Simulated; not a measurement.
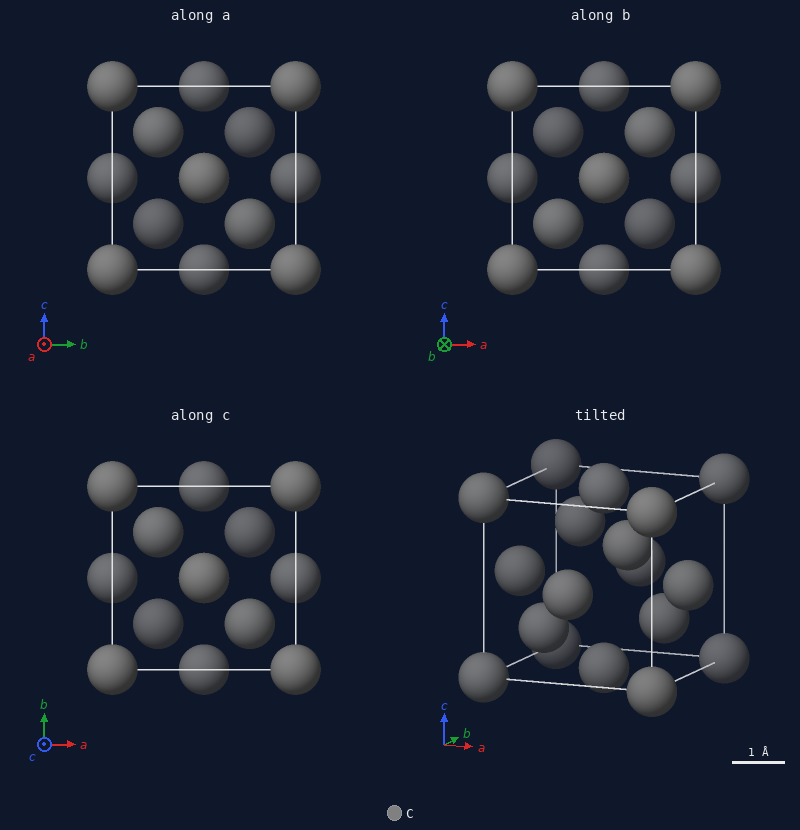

A spheres-only picture of a crystal structure, seen along the a axis, along the b axis, along the c axis and slightly off an axis. Lines trace the edges of the conventional unit cell.

Lattice parameters: a = 3.560 Å, b = 3.560 Å, c = 3.560 Å, α = 90.00°, β = 90.00°, γ = 90.00°. Put a along x and b in the xy plane.

**Express the structure as a POSCAR file.**

```
C
1.0
     3.560    0.000    0.000
     0.000    3.560    0.000
     0.000    0.000    3.560
C
8
Direct
  0.0000 0.0000 0.0000
  0.2500 0.7500 0.7500
  0.0000 0.5000 0.5000
  0.2500 0.2500 0.2500
  0.5000 0.0000 0.5000
  0.7500 0.7500 0.2500
  0.5000 0.5000 0.0000
  0.7500 0.2500 0.7500
```

It derives from a structure type filled with this element by a generator (whether the element takes this form wasn't checked). Earlier steps of the study may have refined or changed the cell and positions. A calculation with the program used it as input.

At this level of theory the cell isn't at rest (compressed, at 4 GPa), so its distances can differ from those at equilibrium, the more so the softer the solid.

The PBE single point behind this (2 atoms in its input) needed 0.79 s of wall time on 2 threads (processor not recorded). The program was a development build.
